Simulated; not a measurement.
## Single-point calculation, with input and output: HgF$_{2}$

The run: single-point calculation of HgF$_{2}$ (Fm-3m, 3 atoms in the cell). Method and program: DFT, r2SCAN, plane waves, PAW, no spin polarisation.

The structure was built on a prototype by a generator. The geometry comes from this level: r2SCAN.

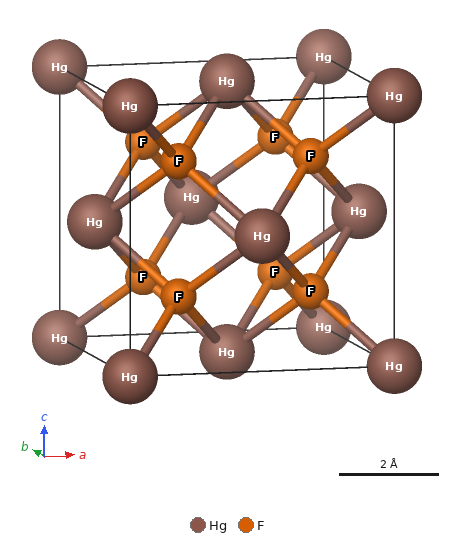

**Figure 1.** The structure as given in the input (ball-and-stick view of the cell 4 times as large as that of the calculation, set on its symmetry axes, seen slightly off an axis). Near neighbours in the crystal (not all of them lie inside the picture): Hg has 8 F at 2.40 Å; F has 4 Hg at 2.40 Å.

Input:
```yaml
crystal:
  lattice:
    - [0.0, 2.7733446788, 2.7733446788]
    - [2.7733446788, 0.0, 2.7733446788]
    - [2.7733446788, 2.7733446788, 0.0]
  atoms:
    - { symbol: Hg, position: [0.0, 0.0, 0.0] }
    - { symbol: F, position: [0.25, 0.25, 0.25] }
    - { symbol: F, position: [0.75, 0.75, 0.75] }
kpoints:
  mp_grid: { grid: [6, 6, 6] }
hamiltonian:
  xc: r2scan
scf:
  occupations: { method: fixed }
  n_extra_bands: 4
output:
  forces: true
  stress: true
  eigenvalues: true
  write_density: true
  write_potential: true
  elf: true
  volumetric_format: npy
```

Run on 4 threads of an Arm (aarch64) CPU, shared host.

Launch command:
```bash
dft run input.yaml --threads 4 --pin off --max-ram 3686MiB --backend cpu --events-out ev --progress --plain --runs-dir out
```

What the program printed:
```
scf.n_extra_bands = 4 over 17 filled bands (N_el = 34.0): the run solves 21 bands
Engine: dft, aarch64-unknown-linux-gnu
Pseudopotentials: kind: paw
Pseudopotential: Hg, paw, valence charge 20, recommended cutoff 500 eV (meta_gga), Hg.paw
Pseudopotential: F, paw, valence charge 7, recommended cutoff 500 eV (meta_gga), F.paw
Functional definition: r2SCAN
  parameter k0 = 0.174
  parameter k1 = 0.065
  parameter a1 = 4.9479
  exchange = r2scan_x(k0 = k0, k1 = k1, a1 = a1)
  correlation = r2scan_c
Crystal: 3 atoms, lattice volume = 42.662 Å³
Basis set: ecut = 500 eV, 1067 PW (Γ), exchange–correlation on 120×120×120 points (64 copies of the dense FFT grid, shifted against one another)
Bands: 21, of which v1, the nominal top of the filled ones, is band 17 counted from 1 (16 counted from 0)
Symmetry: 48 space group operations
Space group: Fm-3m (ITA 225), of the structure as read, at distance tolerance 3.5e-5 Å
k-points: 16 of 216
Non-local potential: Hg, projectors of the file, l = 0: 3, l = 1: 2, l = 2: 2, l = 3: 1
Non-local potential: F, projectors of the file, l = 0: 2, l = 1: 2, l = 2: 1
PAW form: soft (Blöchl's): semilocal exchange-correlation on the pseudo side does not see the compensation charge
PAW frozen core: Hg, regenerated for the run's functional (the file was generated under x = pbe(κ = 0.804, μ = 0.2195149727645171), c = pbe(β = 0.06672455060314922))
PAW frozen core: F, regenerated for the run's functional (the file was generated under x = pbe(κ = 0.804, μ = 0.2195149727645171), c = pbe(β = 0.06672455060314922))
PAW one-centre angular grid: Hg, 590 points (default); XC on 160 Gauss nodes
PAW one-centre angular grid: F, 302 points (default); XC on 160 Gauss nodes
Initial density: superposition of atomic densities (neutral atoms: chi_scale 0, normalization atom), corrected by the library's trained network
Initial wavefunctions: pseudopotential atomic-orbital guess
Functional: x = r2scan, c = r2scan; τ floored in thin density (d = 2e-4 eV/Å³)
SCF iter   1: F=—  HF=-15446.353039 eV  |F-HF|=—  |Δ(HF+E_count)|=         —  Δρ=1.31e-2  dr2=5.37e-2  dr2_τ=1.17e-1  ethr=1.77e-3  ⟨swp⟩=4.9  Hψ=1238  notcnv=0  defer=29
preconditioner: auto → none  [insulator: Δε(μ)=1.605 eV  Ē_g=16.024 eV  n_scr=14 (ndim 8)  ℏωp=29.0 eV  f_vac=0.138  ε∞_Penn≈4.3]
SCF iter   2: F=—  HF=-15446.375509 eV  |F-HF|=—  |Δ(HF+E_count)|=   2.25e-2  Δρ=7.75e-3  dr2=8.89e-3  dr2_τ=2.68e-3  ethr=1.58e-4  ⟨swp⟩=2.0  Hψ=706  notcnv=0  defer=31
SCF iter   3: F=—  HF=-15446.374210 eV  |F-HF|=—  |Δ(HF+E_count)|=   1.30e-3  Δρ=2.92e-3  dr2=1.65e-3  dr2_τ=4.05e-4  ethr=2.61e-5  ⟨swp⟩=2.4  Hψ=579  notcnv=0  defer=30
SCF iter   4: F=—  HF=-15446.374133 eV  |F-HF|=—  |Δ(HF+E_count)|=   7.66e-5  Δρ=1.08e-3  dr2=2.18e-4  dr2_τ=4.22e-5  ethr=4.86e-6  ⟨swp⟩=2.4  Hψ=448  notcnv=0  defer=30
SCF iter   5: F=—  HF=-15446.374116 eV  |F-HF|=—  |Δ(HF+E_count)|=   1.70e-5  Δρ=1.66e-4  dr2=4.77e-6  dr2_τ=1.19e-6  ethr=6.42e-7  ⟨swp⟩=3.0  Hψ=637  notcnv=0  defer=2
SCF iter   6: F=—  HF=-15446.374109 eV  |F-HF|=—  |Δ(HF+E_count)|=   7.28e-6  Δρ=3.23e-5  dr2=3.34e-7  dr2_τ=3.19e-8  ethr=1.40e-8  ⟨swp⟩=2.7  Hψ=579  notcnv=0
SCF iter   7: F=-15446.374109 eV  HF=-15446.374109 eV  |F-HF|=9.64e-10  |Δ(HF+E_count)|=   3.51e-8  Δρ=3.09e-6  dr2=2.75e-9  dr2_τ=2.42e-10  ethr=2.94e-10  ⟨swp⟩=8.9  Hψ=2143  notcnv=0
SCF 1 converged in 7 iterations: F = -15446.374109 eV  dr2 = 2.75e-9
  greatest PAW one-centre occupation: 1.002 electrons in one spin orbital (limit 2), on the Hg atom at site 0 (counted from 0), in its partial waves of l = 1
SCF converged after 7 iterations
Free energy (F): -15446.374109 eV
Harris-Foulkes:  -15446.374109 eV  (|F-HF|=9.64e-10)
Internal energy: -15446.374109 eV  (E = F + TS)
E sigma→0 (E₀):  -15446.374109 eV
Fermi energy:    6.368776 eV
--- Per-component energies (eV) ---
  E_band       = -522.820499
  E_kinetic    = 1015.893177
  E_local      = -3835.879303  (includes V_loc(G=0)·N_el)
  E_nonlocal   = 225.676158
  E_hartree    = 1574.798686
  E_xc         = -363.361806
  E_vxc        = -515.985279  (∫ρ·V_xc dr)
  E_paw        = -10377.976217  (= ΣΔE_a)
  E_vpaw       = -597.902992  (= ΣTr[D̂ρ^β])
  E_aug_tail   = 0.002276  (compensation charges beyond the density's cutoff)
  E_vtau       = 35.779710  (kinetic-family band-sum trace: ∫τ·v_τ [+ j·A + Jᵃ·Aᵃ] dr)
  E_ewald      = -3685.315370
  E_core_change = -0.211711  (= ΣΔE_core)
  E_smearing   = -0.000000  (= −TS)
  E_closure    = 0.000000  (closes the sum)
  Σ components = -15446.374109   (vs F -15446.374109, Δ=0.00e0)
--- Forces (eV/Å), atoms counted from 1 ---
  atom   1  Hg    -0.00000000     0.00000000     0.00000000
  atom   2  F      0.00000000    -0.00000000     0.00000000
  atom   3  F      0.00000000    -0.00000000    -0.00000000
  max |Σ_I F_I| component: 1.16e-17 eV/Å
--- Stress (GPa, compression-positive) ---
        0.032458       0.000000       0.000000
        0.000000       0.032458      -0.000000
       -0.000000       0.000000       0.032458
  P = ⅓ Tr σ = 0.0325 GPa (0.325 kbar)
--- Band table (eV; the first three rows and the last of 16) ---
  k-point 0: bands = ["-106.9375", "-54.8819", "-54.8819", "-54.8819", "-15.8345", "-14.9674", "1.2052", "1.2052", "1.2052", "3.0722", "3.0722", "4.8966", "4.8966", "4.8966", "6.3688", "6.3688", "6.3688", "7.8651", "19.0578", "19.0578", "19.0578"]
  k-point 1: bands = ["-106.9375", "-54.8825", "-54.8820", "-54.8820", "-15.7630", "-15.0264", "1.3270", "1.3270", "1.5317", "3.0011", "3.0011", "4.1567", "4.8354", "4.8354", "5.9871", "6.3028", "6.3028", "8.9001", "17.4650", "19.4388", "19.4388"]
  k-point 2: bands = ["-106.9375", "-54.8836", "-54.8822", "-54.8822", "-15.5862", "-15.1751", "1.5589", "1.5589", "2.4009", "3.0049", "3.0049", "3.2548", "4.4937", "4.4937", "4.9305", "6.2587", "6.2587", "10.6451", "15.8511", "20.2837", "20.2837"]
  k-point 15: bands = ["-106.9375", "-54.8838", "-54.8831", "-54.8828", "-15.4032", "-15.3060", "1.4541", "2.2971", "2.5440", "2.5824", "2.7778", "3.4093", "4.1287", "4.2546", "5.2353", "5.4982", "6.2253", "12.2653", "16.8800", "17.7284", "18.9900"]
```

File rho_z.tsv:
```
# z_ang	rho[e/angstrom^3]
# format = dft-planar-average/11
# lattice	0.000000000	2.773344679	2.773344679
# lattice	2.773344679	0.000000000	2.773344679
# lattice	2.773344679	2.773344679	0.000000000
# sites	3
# site	80	0.000000000	0.000000000	0.000000000
# site	9	1.386672339	1.386672339	1.386672339
# site	9	4.160017018	4.160017018	4.160017018
0.000000	1.470115e0
0.130737	1.436730e0
0.261473	1.348614e0
0.392210	1.236821e0
0.522947	1.133597e0
0.653684	1.052631e0
0.784420	9.852150e-1
0.915157	9.112589e-1
1.045894	8.139402e-1
1.176630	6.870118e-1
1.307367	5.378423e-1
1.438104	3.901306e-1
1.568841	2.713790e-1
1.699577	1.932587e-1
1.830314	1.515663e-1
1.961051	1.387384e-1
2.091788	1.515663e-1
2.222524	1.932587e-1
2.353261	2.713790e-1
2.483998	3.901306e-1
2.614734	5.378423e-1
2.745471	6.870118e-1
2.876208	8.139402e-1
3.006945	9.112589e-1
3.137681	9.852150e-1
3.268418	1.052631e0
3.399155	1.133597e0
3.529891	1.236821e0
3.660628	1.348614e0
3.791365	1.436730e0
```

File v_z.tsv:
```
# z_ang	v_es[eV]	v_tot[eV]
# format = dft-planar-average/11
# xc	r2scan
# density_cutoff_ev	2000
# datasets	Hg=:simpson_from_first_knot:soft:shift=0	F=:simpson_from_first_knot:soft:shift=0
# lattice	0.000000000	2.773344679	2.773344679
# lattice	2.773344679	0.000000000	2.773344679
# lattice	2.773344679	2.773344679	0.000000000
# sites	3
# site	80	0.000000000	0.000000000	0.000000000
# site	9	1.386672339	1.386672339	1.386672339
# site	9	4.160017018	4.160017018	4.160017018
0.000000	2.177801e0	-1.083024e1
0.130737	2.121378e0	-1.090950e1
0.261473	1.866475e0	-1.118923e1
0.392210	1.610595e0	-1.142296e1
0.522947	1.651307e0	-1.129823e1
0.653684	2.091725e0	-1.062316e1
0.784420	2.977429e0	-9.274187e0
0.915157	4.239400e0	-7.402283e0
1.045894	5.671231e0	-5.286192e0
1.176630	7.090366e0	-3.116361e0
1.307367	8.445703e0	-1.042290e0
1.438104	9.766077e0	8.922043e-1
1.568841	1.105110e1	2.744870e0
1.699577	1.222197e1	4.498562e0
1.830314	1.301007e1	5.818143e0
1.961051	1.324110e1	6.282256e0
2.091788	1.301007e1	5.818143e0
2.222524	1.222197e1	4.498562e0
2.353261	1.105110e1	2.744870e0
2.483998	9.766077e0	8.922043e-1
2.614734	8.445703e0	-1.042290e0
2.745471	7.090366e0	-3.116361e0
2.876208	5.671231e0	-5.286192e0
3.006945	4.239400e0	-7.402283e0
3.137681	2.977429e0	-9.274187e0
3.268418	2.091725e0	-1.062316e1
3.399155	1.651307e0	-1.129823e1
3.529891	1.610595e0	-1.142296e1
3.660628	1.866475e0	-1.118923e1
3.791365	2.121378e0	-1.090950e1
```

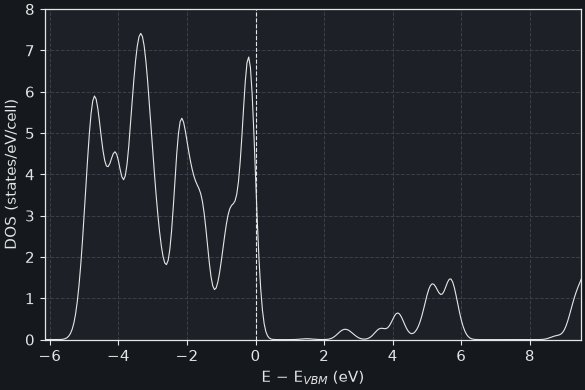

**Figure 2.** Density of states (the curve is built from the levels of the k mesh with Gaussians 0.4 eV wide, which also blur the band edges), with energies from the valence-band top. There is a gap of 1.50 eV on the k-point mesh. Small ripples come from the finite k-point mesh.

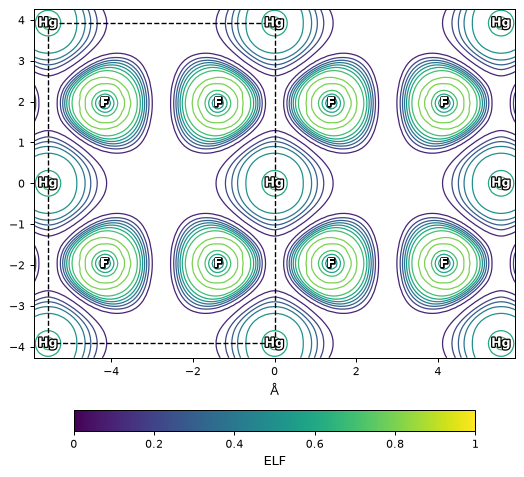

**Figure 3.** Electron localisation function on the (110) plane of the conventional cell. Atoms in the plane: Hg and F. The strong features right at Hg lie inside the PAW spheres (semicore, d or f shells) and say nothing about bonding. The fields are those of the smooth PAW valence density.

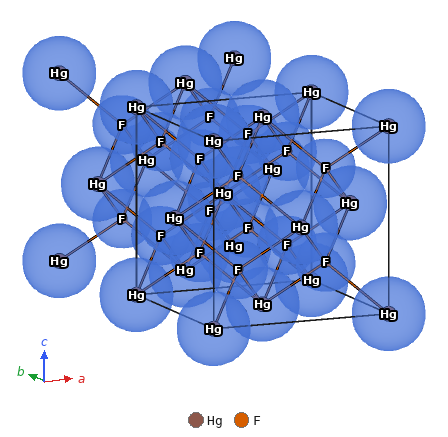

**Figure 4.** Isosurface of the valence electron density at 0.5 e/Å³ (blue), seen slightly off an axis. Sticks mark near contacts. The outline is the cell set on symmetry axes. At this value the density breaks into separate islands; it holds about 85 % of the electrons treated as valence (semicore included). It is pinched off along the Hg–F (2.40 Å) contacts. On the grid the lowest density along these lines, outside the cores, is 0.3 e/Å³ (Hg–F, 2.40 Å).

Results in brief:

| quantity | value |
| --- | --- |
| outcome | converged |
| space group (tolerance 0.01 Å) | Fm-3m (225) |
| electrons treated | 34 |
| free energy | −15446.3741 eV |
| Fermi energy | 6.369 eV |
| gap on the k-point mesh | 1.50 eV |
| pressure | 0.03 GPa |
| largest force (length of the vector) | under 0.001 eV/Å |
| wall time | 2 s (CPU time 5.8 s) |
| peak memory | 0.48 GiB |

Remarks:

Spin–orbit coupling is left out, which matters for Hg.
